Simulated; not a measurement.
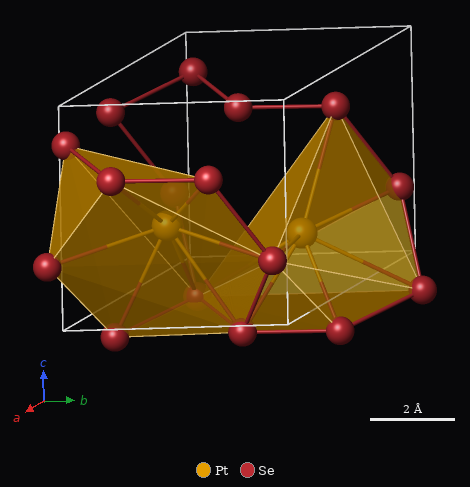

**Figure 1.** The structure as given in the input (polyhedral view of the cell of the calculation, set on other vectors, seen at an oblique angle; polyhedra are completed across the faces of the cell).

## PtSe2: geometry relaxation (part 1 of 3)

PtSe2 (P1, 6 atoms in the cell), computed with DFT PBE, scalar-relativistic, plane waves, PAW.

The structure was made by swapping elements on the sites of another compound; it need not be a known phase. The run did not end well. It belongs to a series of runs on one base structure; here: cubic Laves (C15) type (Fd-3m, No. 227); cell x1, atoms moved at random (sigma 0.15 Å) and cell strained at random (1.5 %), then relaxed without symmetry.

### Input
```yaml
crystal:
  lattice:
    - [0.1087051434, 3.9026244177, 3.980640573]
    - [3.9029600091, 0.0327594126, 4.0565863037]
    - [3.8535561518, 3.9291662913, 0.0821632699]
  atoms:
    - { symbol: Pt, position: [0.5214790362, 0.4642039875, 0.4645764283] }
    - { symbol: Pt, position: [0.7381256963, 0.8136352142, 0.7130336561] }
    - { symbol: Se, position: [0.1648502735, 0.0714283697, 0.1231360108] }
    - { symbol: Se, position: [0.6317220117, 0.04695871, 0.1866932286] }
    - { symbol: Se, position: [0.0944875154, 0.1938411467, 0.6255678475] }
    - { symbol: Se, position: [0.0993354668, 0.6599325719, 0.1369928286] }
basis:
  ecutwfc: 420
kpoints:
  mp_grid: { grid: [6, 6, 6] }
hamiltonian:
  xc: pbe
scf:
  occupations: { method: gaussian, width: 0.1 }
output:
  forces: true
  stress: true
  eigenvalues: true
relax:
  adjacent_minimum: "off"
  f_tol: 0.015
  max_steps: 120
  cell: { stress_tol: 0.15 }
```

Hardware: 1 thread of Arm Neoverse V1, 24 GiB of memory available, shared host.

Run as:
```bash
dft run input.yaml --threads 1 --pin off --max-ram 2560MiB --backend cpu --events-out ev --progress --plain --runs-dir out
```

### Output
```
Engine: dft, aarch64-unknown-linux-gnu
Pseudopotentials: kind: paw
Pseudopotential: Pt, paw, valence charge 18, recommended cutoff 420 eV (normal), Pt.paw
Pseudopotential: Se, paw, valence charge 16, recommended cutoff 420 eV (normal), Se.paw
Functional definition: PBE
  parameter kappa = 0.804
  parameter beta = 0.06672455060314922
  exchange = pbe_x(kappa = kappa, mu = beta*pi^2/3)
  correlation = pbe_c(beta = beta)
Crystal: 6 atoms, lattice volume = 118.565 Å³
Basis set: ecut = 420 eV, 2305 PW (Γ), exchange–correlation on 80×80×80 points (8 copies of the dense FFT grid, shifted against one another)
Bands: 60, of which v1, the nominal top of the filled ones, is band 50 counted from 1 (49 counted from 0)
Symmetry: 1 space group operations
Space group: P1 (ITA 1), of the structure as read, at distance tolerance 4.9e-5 Å
k-points: 112 of 216 (time reversal used)
Non-local potential: Pt, projectors of the file, l = 0: 3, l = 1: 2, l = 2: 2, l = 3: 1
Non-local potential: Se, projectors of the file, l = 0: 2, l = 1: 2, l = 2: 3, l = 3: 1
PAW form: soft (Blöchl's): semilocal exchange-correlation on the pseudo side does not see the compensation charge
PAW one-centre angular grid: Pt, 590 points (default); XC on 64 Gauss nodes
PAW one-centre angular grid: Se, 590 points (default); XC on 64 Gauss nodes
Initial density: superposition of atomic densities (neutral atoms: chi_scale 0, normalization atom), corrected by the library's trained network
Initial wavefunctions: pseudopotential atomic-orbital guess
Functional: x = pbe(κ = 0.804, μ = 0.2195149727645171), c = pbe(β = 0.06672455060314922)
SCF iter   1: F=—  HF=-46916.486849 eV  |F-HF|=—  |Δ(HF+E_count)|=         —  Δρ=6.63e-3  dr2=3.53e-2  ethr=1.77e-3  ⟨swp⟩=6.5  Hψ=23823  notcnv=0  defer=10
preconditioner: auto → Kerker (q_TF=auto, 2.652 Å⁻¹)  [metal: Δε(μ)=0.002 eV  Ē_g=8.360 eV  σ=0.100 eV  W_gap=0.01  n_scr=32 (ndim 8)  ℏωp=22.6 eV  f_vac=0.000  D(μ)=4.91/eV (n_scr^D=48)]
SCF iter   2: F=—  HF=-46916.483938 eV  |F-HF|=—  |Δ(HF+E_count)|=   2.91e-3  Δρ=3.72e-3  dr2=1.30e-2  ethr=3.53e-5  ⟨swp⟩=1.6  Hψ=7913  notcnv=0  defer=16
SCF iter   3: F=—  HF=-46916.481637 eV  |F-HF|=—  |Δ(HF+E_count)|=   2.30e-3  Δρ=5.41e-4  dr2=5.91e-4  ethr=1.30e-5  ⟨swp⟩=2.0  Hψ=8672  notcnv=0  defer=16
SCF iter   4: F=—  HF=-46916.481596 eV  |F-HF|=—  |Δ(HF+E_count)|=   4.09e-5  Δρ=2.24e-4  dr2=9.99e-5  ethr=5.91e-7  ⟨swp⟩=2.2  Hψ=10967  notcnv=0  defer=16
SCF iter   5: F=—  HF=-46916.481592 eV  |F-HF|=—  |Δ(HF+E_count)|=   4.29e-6  Δρ=7.05e-5  dr2=1.32e-5  ethr=9.99e-8  ⟨swp⟩=2.0  Hψ=10547  notcnv=0  defer=16
SCF iter   6: F=—  HF=-46916.481589 eV  |F-HF|=—  |Δ(HF+E_count)|=   3.37e-6  Δρ=3.62e-5  dr2=2.49e-6  ethr=1.32e-8  ⟨swp⟩=2.0  Hψ=11076  notcnv=0  defer=16
SCF iter   7: F=—  HF=-46916.481589 eV  |F-HF|=—  |Δ(HF+E_count)|=   1.35e-7  Δρ=1.14e-5  dr2=2.88e-7  ethr=2.49e-9  ⟨swp⟩=2.0  Hψ=10942  notcnv=0  defer=16
SCF iter   8: F=-46916.481589 eV  HF=-46916.481589 eV  |F-HF|=7.25e-9  |Δ(HF+E_count)|=   3.28e-8  Δρ=3.58e-6  dr2=2.33e-8  ethr=1.00e-10  ⟨swp⟩=8.1  Hψ=27374  notcnv=0
SCF 1 converged in 8 iterations: F = -46916.481589 eV  dr2 = 2.33e-8
  greatest PAW one-centre occupation: 1.000 electrons in one spin orbital (limit 2), on the Pt atom at site 1 (counted from 0), in its partial waves of l = 0
relax step   1: F+E_penalty+E_count = -46916.48158872 eV  Δ(F+E_penalty+E_count) = +0.000e0 eV  max|allowed force component| = 1.975e0 eV/Å  Δτ_max = 0.0000 Å  P = +3.453 GPa  Ω = 118.565 Å³  (8 SCF iters, dr2 threshold 1.00e-7 eV, accepted)
Crystal: 6 atoms, lattice volume = 121.668 Å³
Basis set: ecut = 420 eV, 2375 PW (Γ), exchange–correlation on 80×80×80 points (8 copies of the dense FFT grid, shifted against one another)
Initial density: handed on by an earlier stage of this run
Initial wavefunctions: those handed on with the density
iter 1 solved again at ethr=2.31e-4 eV; its pass at ethr=3.10e-3 eV (dr2=2.31e-1 eV) is discarded
SCF iter   1: F=—  HF=-46917.572056 eV  |F-HF|=—  |Δ(HF+E_count)|=         —  Δρ=1.30e-2  dr2=2.31e-1  ethr=2.31e-4  ⟨swp⟩=1.1  Hψ=29664  notcnv=0
preconditioner: auto → Kerker (q_TF=auto, 2.641 Å⁻¹)  [metal: Δε(μ)=0.004 eV  Ē_g=8.294 eV  σ=0.100 eV  W_gap=0.02  n_scr=36 (ndim 8)  ℏωp=22.3 eV  f_vac=0.000  D(μ)=5.14/eV (n_scr^D=52)]
SCF iter   2: F=—  HF=-46917.545660 eV  |F-HF|=—  |Δ(HF+E_count)|=   2.64e-2  Δρ=6.66e-3  dr2=6.95e-2  ethr=2.31e-4  ⟨swp⟩=1.8  Hψ=6879  notcnv=0
SCF iter   3: F=—  HF=-46917.535455 eV  |F-HF|=—  |Δ(HF+E_count)|=   1.02e-2  Δρ=1.00e-3  dr2=2.13e-3  ethr=6.95e-5  ⟨swp⟩=2.9  Hψ=10060  notcnv=0
SCF iter   4: F=—  HF=-46917.535365 eV  |F-HF|=—  |Δ(HF+E_count)|=   8.99e-5  Δρ=2.83e-4  dr2=1.50e-4  ethr=2.13e-6  ⟨swp⟩=2.0  Hψ=10775  notcnv=0
SCF iter   5: F=—  HF=-46917.535278 eV  |F-HF|=—  |Δ(HF+E_count)|=   8.68e-5  Δρ=1.56e-4  dr2=5.91e-5  ethr=1.50e-7  ⟨swp⟩=2.0  Hψ=11431  notcnv=0
SCF iter   6: F=—  HF=-46917.535275 eV  |F-HF|=—  |Δ(HF+E_count)|=   2.99e-6  Δρ=5.83e-5  dr2=7.69e-6  ethr=5.91e-8  ⟨swp⟩=2.9  Hψ=11858  notcnv=0
SCF iter   7: F=—  HF=-46917.535276 eV  |F-HF|=—  |Δ(HF+E_count)|=   6.03e-7  Δρ=1.73e-5  dr2=7.69e-7  ethr=7.69e-9  ⟨swp⟩=2.0  Hψ=11423  notcnv=0
SCF iter   8: F=-46917.535276 eV  HF=-46917.535276 eV  |F-HF|=1.25e-7  |Δ(HF+E_count)|=   4.44e-8  Δρ=7.23e-6  dr2=1.26e-7  ethr=6.00e-10  ⟨swp⟩=5.5  Hψ=26938  notcnv=0
SCF 2 converged in 8 iterations: F = -46917.535276 eV  dr2 = 1.26e-7
relax step   2: F+E_penalty+E_count = -46917.53527558 eV  Δ(F+E_penalty+E_count) = -1.054e0 eV  max|allowed force component| = 1.543e0 eV/Å  Δτ_max = 0.1950 Å  P = -0.168 GPa  Ω = 121.668 Å³  energy of the carried Pulay correction = -4.684e-4 eV  (8 SCF iters, dr2 threshold 6.00e-7 eV, accepted)
Crystal: 6 atoms, lattice volume = 121.592 Å³
Basis set: ecut = 420 eV, 2381 PW (Γ), exchange–correlation on 80×80×80 points (8 copies of the dense FFT grid, shifted against one another)
iter 1 solved again at ethr=1.97e-4 eV; its pass at ethr=3.10e-3 eV (dr2=1.97e-1 eV) is discarded
SCF iter   1: F=—  HF=-46918.498378 eV  |F-HF|=—  |Δ(HF+E_count)|=         —  Δρ=1.17e-2  dr2=1.95e-1  ethr=1.97e-4  ⟨swp⟩=1.1  Hψ=31539  notcnv=0
preconditioner: auto → Kerker (q_TF=auto, 2.641 Å⁻¹)  [metal: Δε(μ)=0.010 eV  Ē_g=8.425 eV  σ=0.100 eV  W_gap=0.06  n_scr=34 (ndim 8)  ℏωp=22.3 eV  f_vac=0.000  D(μ)=5.44/eV (n_scr^D=58)]
SCF iter   2: F=—  HF=-46918.472984 eV  |F-HF|=—  |Δ(HF+E_count)|=   2.54e-2  Δρ=5.95e-3  dr2=5.54e-2  ethr=1.95e-4  ⟨swp⟩=2.0  Hψ=7225  notcnv=0
SCF iter   3: F=—  HF=-46918.463496 eV  |F-HF|=—  |Δ(HF+E_count)|=   9.49e-3  Δρ=9.37e-4  dr2=1.61e-3  ethr=5.54e-5  ⟨swp⟩=2.7  Hψ=10118  notcnv=0
SCF iter   4: F=—  HF=-46918.463468 eV  |F-HF|=—  |Δ(HF+E_count)|=   2.78e-5  Δρ=2.80e-4  dr2=1.40e-4  ethr=1.61e-6  ⟨swp⟩=2.0  Hψ=10889  notcnv=0
SCF iter   5: F=—  HF=-46918.463360 eV  |F-HF|=—  |Δ(HF+E_count)|=   1.08e-4  Δρ=1.61e-4  dr2=5.78e-5  ethr=1.40e-7  ⟨swp⟩=2.0  Hψ=11450  notcnv=0
SCF iter   6: F=—  HF=-46918.463360 eV  |F-HF|=—  |Δ(HF+E_count)|=   5.63e-7  Δρ=5.51e-5  dr2=7.93e-6  ethr=5.78e-8  ⟨swp⟩=2.1  Hψ=9099  notcnv=0
SCF iter   7: F=—  HF=-46918.463360 eV  |F-HF|=—  |Δ(HF+E_count)|=   5.21e-7  Δρ=2.05e-5  dr2=1.08e-6  ethr=7.93e-9  ⟨swp⟩=2.0  Hψ=11780  notcnv=0
SCF iter   8: F=-46918.463360 eV  HF=-46918.463360 eV  |F-HF|=4.57e-8  |Δ(HF+E_count)|=   4.33e-7  Δρ=9.06e-6  dr2=1.85e-7  ethr=6.00e-10  ⟨swp⟩=6.4  Hψ=28438  notcnv=0
SCF 3 converged in 8 iterations: F = -46918.463360 eV  dr2 = 1.85e-7
relax step   3: F+E_penalty+E_count = -46918.46335962 eV  Δ(F+E_penalty+E_count) = -9.281e-1 eV  max|allowed force component| = 1.316e0 eV/Å  Δτ_max = 0.1965 Å  P = -1.016 GPa  Ω = 121.592 Å³  energy of the carried Pulay correction = -4.570e-4 eV  (8 SCF iters, dr2 threshold 6.00e-7 eV, accepted)
Crystal: 6 atoms, lattice volume = 120.408 Å³
Basis set: ecut = 420 eV, 2351 PW (Γ), exchange–correlation on 80×80×80 points (8 copies of the dense FFT grid, shifted against one another)
iter 1 solved again at ethr=2.77e-4 eV; its pass at ethr=3.10e-3 eV (dr2=2.77e-1 eV) is discarded
SCF iter   1: F=—  HF=-46919.375435 eV  |F-HF|=—  |Δ(HF+E_count)|=         —  Δρ=1.30e-2  dr2=2.75e-1  ethr=2.77e-4  ⟨swp⟩=1.5  Hψ=32437  notcnv=0
preconditioner: auto → Kerker (q_TF=auto, 2.645 Å⁻¹)  [metal: Δε(μ)=0.002 eV  Ē_g=8.652 eV  σ=0.100 eV  W_gap=0.01  n_scr=36 (ndim 8)  ℏωp=22.4 eV  f_vac=0.000  D(μ)=5.16/eV (n_scr^D=52)]
SCF iter   2: F=—  HF=-46919.342762 eV  |F-HF|=—  |Δ(HF+E_count)|=   3.27e-2  Δρ=6.78e-3  dr2=8.23e-2  ethr=2.75e-4  ⟨swp⟩=2.0  Hψ=7310  notcnv=0
SCF iter   3: F=—  HF=-46919.329441 eV  |F-HF|=—  |Δ(HF+E_count)|=   1.33e-2  Δρ=1.08e-3  dr2=2.57e-3  ethr=8.23e-5  ⟨swp⟩=2.9  Hψ=10373  notcnv=0
SCF iter   4: F=—  HF=-46919.329160 eV  |F-HF|=—  |Δ(HF+E_count)|=   2.81e-4  Δρ=3.26e-4  dr2=2.39e-4  ethr=2.57e-6  ⟨swp⟩=2.0  Hψ=12265  notcnv=0
SCF iter   5: F=—  HF=-46919.329078 eV  |F-HF|=—  |Δ(HF+E_count)|=   8.15e-5  Δρ=1.70e-4  dr2=6.91e-5  ethr=2.39e-7  ⟨swp⟩=2.0  Hψ=11473  notcnv=0
SCF iter   6: F=—  HF=-46919.329069 eV  |F-HF|=—  |Δ(HF+E_count)|=   9.35e-6  Δρ=6.77e-5  dr2=1.19e-5  ethr=6.91e-8  ⟨swp⟩=2.0  Hψ=10863  notcnv=0
SCF iter   7: F=—  HF=-46919.329069 eV  |F-HF|=—  |Δ(HF+E_count)|=   3.94e-7  Δρ=1.92e-5  dr2=9.62e-7  ethr=1.19e-8  ⟨swp⟩=2.0  Hψ=8860  notcnv=0
SCF iter   8: F=-46919.329069 eV  HF=-46919.329069 eV  |F-HF|=5.49e-8  |Δ(HF+E_count)|=   1.55e-7  Δρ=7.28e-6  dr2=1.13e-7  ethr=6.00e-10  ⟨swp⟩=5.2  Hψ=28407  notcnv=0
SCF 4 converged in 8 iterations: F = -46919.329069 eV  dr2 = 1.13e-7
relax step   4: F+E_penalty+E_count = -46919.32906924 eV  Δ(F+E_penalty+E_count) = -8.657e-1 eV  max|allowed force component| = 9.435e-1 eV/Å  Δτ_max = 0.1906 Å  P = -0.417 GPa  Ω = 120.408 Å³  energy of the carried Pulay correction = -2.796e-4 eV  (8 SCF iters, dr2 threshold 6.00e-7 eV, accepted)
Crystal: 6 atoms, lattice volume = 119.049 Å³
Basis set: ecut = 420 eV, 2321 PW (Γ), exchange–correlation on 80×80×80 points (8 copies of the dense FFT grid, shifted against one another)
iter 1 solved again at ethr=2.47e-4 eV; its pass at ethr=3.10e-3 eV (dr2=2.47e-1 eV) is discarded
SCF iter   1: F=—  HF=-46920.136768 eV  |F-HF|=—  |Δ(HF+E_count)|=         —  Δρ=1.42e-2  dr2=2.45e-1  ethr=2.47e-4  ⟨swp⟩=1.4  Hψ=32158  notcnv=0
preconditioner: auto → Kerker (q_TF=auto, 2.650 Å⁻¹)  [metal: Δε(μ)=0.012 eV  Ē_g=8.898 eV  σ=0.100 eV  W_gap=0.07  n_scr=32 (ndim 8)  ℏωp=22.6 eV  f_vac=0.000  D(μ)=4.62/eV (n_scr^D=32)]
SCF iter   2: F=—  HF=-46920.108159 eV  |F-HF|=—  |Δ(HF+E_count)|=   2.86e-2  Δρ=7.56e-3  dr2=7.92e-2  ethr=2.45e-4  ⟨swp⟩=2.0  Hψ=7199  notcnv=0
SCF iter   3: F=—  HF=-46920.095660 eV  |F-HF|=—  |Δ(HF+E_count)|=   1.25e-2  Δρ=1.08e-3  dr2=2.52e-3  ethr=7.92e-5  ⟨swp⟩=2.7  Hψ=9996  notcnv=0
SCF iter   4: F=—  HF=-46920.095381 eV  |F-HF|=—  |Δ(HF+E_count)|=   2.78e-4  Δρ=3.31e-4  dr2=2.75e-4  ethr=2.52e-6  ⟨swp⟩=2.0  Hψ=12005  notcnv=0
SCF iter   5: F=—  HF=-46920.095261 eV  |F-HF|=—  |Δ(HF+E_count)|=   1.21e-4  Δρ=1.87e-4  dr2=7.63e-5  ethr=2.75e-7  ⟨swp⟩=2.0  Hψ=10875  notcnv=0
SCF iter   6: F=—  HF=-46920.095254 eV  |F-HF|=—  |Δ(HF+E_count)|=   7.11e-6  Δρ=6.49e-5  dr2=8.46e-6  ethr=7.63e-8  ⟨swp⟩=2.0  Hψ=9894  notcnv=0
SCF iter   7: F=—  HF=-46920.095254 eV  |F-HF|=—  |Δ(HF+E_count)|=   6.07e-7  Δρ=2.15e-5  dr2=1.05e-6  ethr=8.46e-9  ⟨swp⟩=2.0  Hψ=11526  notcnv=0
SCF iter   8: F=-46920.095254 eV  HF=-46920.095254 eV  |F-HF|=1.14e-7  |Δ(HF+E_count)|=   3.76e-7  Δρ=1.07e-5  dr2=2.60e-7  ethr=6.00e-10  ⟨swp⟩=7.0  Hψ=30758  notcnv=0
SCF 5 converged in 8 iterations: F = -46920.095254 eV  dr2 = 2.60e-7
relax step   5: F+E_penalty+E_count = -46920.09525370 eV  Δ(F+E_penalty+E_count) = -7.662e-1 eV  max|allowed force component| = 1.168e0 eV/Å  Δτ_max = 0.2000 Å  P = +0.522 GPa  Ω = 119.049 Å³  energy of the carried Pulay correction = -7.386e-5 eV  (8 SCF iters, dr2 threshold 6.00e-7 eV, accepted)
Crystal: 6 atoms, lattice volume = 118.136 Å³
Basis set: ecut = 420 eV, 2301 PW (Γ), exchange–correlation on 80×80×80 points (8 copies of the dense FFT grid, shifted against one another)
iter 1 solved again at ethr=2.24e-4 eV; its pass at ethr=3.10e-3 eV (dr2=2.24e-1 eV) is discarded
SCF iter   1: F=—  HF=-46920.761490 eV  |F-HF|=—  |Δ(HF+E_count)|=         —  Δρ=1.49e-2  dr2=2.20e-1  ethr=2.24e-4  ⟨swp⟩=1.4  Hψ=31585  notcnv=0
preconditioner: auto → Kerker (q_TF=auto, 2.654 Å⁻¹)  [metal: Δε(μ)=0.023 eV  Ē_g=9.145 eV  σ=0.100 eV  W_gap=0.13  n_scr=32 (ndim 8)  ℏωp=22.7 eV  f_vac=0.001  D(μ)=4.08/eV (n_scr^D=26)]
SCF iter   2: F=—  HF=-46920.735849 eV  |F-HF|=—  |Δ(HF+E_count)|=   2.56e-2  Δρ=7.87e-3  dr2=7.04e-2  ethr=2.20e-4  ⟨swp⟩=2.0  Hψ=7107  notcnv=0
SCF iter   3: F=—  HF=-46920.725045 eV  |F-HF|=—  |Δ(HF+E_count)|=   1.08e-2  Δρ=1.03e-3  dr2=2.11e-3  ethr=7.04e-5  ⟨swp⟩=2.7  Hψ=11902  notcnv=0
SCF iter   4: F=—  HF=-46920.724762 eV  |F-HF|=—  |Δ(HF+E_count)|=   2.83e-4  Δρ=2.96e-4  dr2=1.94e-4  ethr=2.11e-6  ⟨swp⟩=2.0  Hψ=9857  notcnv=0
SCF iter   5: F=—  HF=-46920.724731 eV  |F-HF|=—  |Δ(HF+E_count)|=   3.13e-5  Δρ=1.37e-4  dr2=4.50e-5  ethr=1.94e-7  ⟨swp⟩=2.0  Hψ=11700  notcnv=0
SCF iter   6: F=—  HF=-46920.724717 eV  |F-HF|=—  |Δ(HF+E_count)|=   1.40e-5  Δρ=6.11e-5  dr2=5.48e-6  ethr=4.50e-8  ⟨swp⟩=2.0  Hψ=11477  notcnv=0
SCF iter   7: F=—  HF=-46920.724717 eV  |F-HF|=—  |Δ(HF+E_count)|=   4.81e-7  Δρ=1.84e-5  dr2=6.27e-7  ethr=5.48e-9  ⟨swp⟩=2.0  Hψ=10307  notcnv=0
SCF iter   8: F=-46920.724717 eV  HF=-46920.724717 eV  |F-HF|=1.31e-8  |Δ(HF+E_count)|=   8.98e-8  Δρ=5.86e-6  dr2=6.80e-8  ethr=6.00e-10  ⟨swp⟩=5.5  Hψ=28525  notcnv=0
SCF 6 converged in 8 iterations: F = -46920.724717 eV  dr2 = 6.80e-8
relax step   6: F+E_penalty+E_count = -46920.72471713 eV  Δ(F+E_penalty+E_count) = -6.295e-1 eV  max|allowed force component| = 9.127e-1 eV/Å  Δτ_max = 0.1926 Å  P = +2.106 GPa  Ω = 118.136 Å³  energy of the carried Pulay correction = +6.573e-5 eV  (8 SCF iters, dr2 threshold 6.00e-7 eV, accepted)
Crystal: 6 atoms, lattice volume = 120.863 Å³
Basis set: ecut = 420 eV, 2359 PW (Γ), exchange–correlation on 80×80×80 points (8 copies of the dense FFT grid, shifted against one another)
iter 1 solved again at ethr=4.39e-4 eV; its pass at ethr=3.10e-3 eV (dr2=4.39e-1 eV) is discarded
SCF iter   1: F=—  HF=-46921.427925 eV  |F-HF|=—  |Δ(HF+E_count)|=         —  Δρ=1.92e-2  dr2=4.40e-1  ethr=4.39e-4  ⟨swp⟩=1.5  Hψ=30310  notcnv=0
preconditioner: auto → Kerker (q_TF=auto, 2.643 Å⁻¹)  [metal: Δε(μ)=0.009 eV  Ē_g=9.256 eV  σ=0.100 eV  W_gap=0.05  n_scr=34 (ndim 8)  ℏωp=22.4 eV  f_vac=0.001  D(μ)=3.67/eV (n_scr^D=24)]
SCF iter   2: F=—  HF=-46921.378929 eV  |F-HF|=—  |Δ(HF+E_count)|=   4.90e-2  Δρ=9.94e-3  dr2=1.33e-1  ethr=4.39e-4  ⟨swp⟩=2.0  Hψ=7502  notcnv=0
SCF iter   3: F=—  HF=-46921.360842 eV  |F-HF|=—  |Δ(HF+E_count)|=   1.81e-2  Δρ=1.51e-3  dr2=6.19e-3  ethr=1.33e-4  ⟨swp⟩=2.0  Hψ=12522  notcnv=0
SCF iter   4: F=—  HF=-46921.357804 eV  |F-HF|=—  |Δ(HF+E_count)|=   3.04e-3  Δρ=9.67e-4  dr2=1.96e-3  ethr=6.19e-6  ⟨swp⟩=2.0  Hψ=12171  notcnv=0
SCF iter   5: F=—  HF=-46921.357512 eV  |F-HF|=—  |Δ(HF+E_count)|=   2.92e-4  Δρ=2.73e-4  dr2=1.54e-4  ethr=1.96e-6  ⟨swp⟩=3.0  Hψ=11989  notcnv=0
SCF iter   6: F=—  HF=-46921.357470 eV  |F-HF|=—  |Δ(HF+E_count)|=   4.22e-5  Δρ=8.69e-5  dr2=1.62e-5  ethr=1.54e-7  ⟨swp⟩=2.0  Hψ=11429  notcnv=0
SCF iter   7: F=—  HF=-46921.357470 eV  |F-HF|=—  |Δ(HF+E_count)|=   6.27e-7  Δρ=2.78e-5  dr2=1.62e-6  ethr=1.62e-8  ⟨swp⟩=2.0  Hψ=10539  notcnv=0
SCF iter   8: F=-46921.357470 eV  HF=-46921.357471 eV  |F-HF|=1.41e-7  |Δ(HF+E_count)|=   1.62e-7  Δρ=8.97e-6  dr2=2.04e-7  ethr=6.00e-10  ⟨swp⟩=7.1  Hψ=33570  notcnv=0
SCF 7 converged in 8 iterations: F = -46921.357470 eV  dr2 = 2.04e-7
relax step   7: F+E_penalty+E_count = -46921.35747040 eV  Δ(F+E_penalty+E_count) = -6.328e-1 eV  max|allowed force component| = 5.816e-1 eV/Å  Δτ_max = 0.2000 Å  P = +1.717 GPa  Ω = 120.863 Å³  energy of the carried Pulay correction = -3.480e-4 eV  (8 SCF iters, dr2 threshold 6.00e-7 eV, accepted)
Crystal: 6 atoms, lattice volume = 121.157 Å³
Basis set: ecut = 420 eV, 2361 PW (Γ), exchange–correlation on 80×80×80 points (8 copies of the dense FFT grid, shifted against one another)
iter 1 solved again at ethr=4.57e-4 eV; its pass at ethr=3.10e-3 eV (dr2=4.57e-1 eV) is discarded
```

Run time: the PBE cell relaxation behind this (6 atoms in its input) was stopped at its time limit after 16 min of wall time on one thread of Arm Neoverse V1. The machine was shared, and the program was a development build.
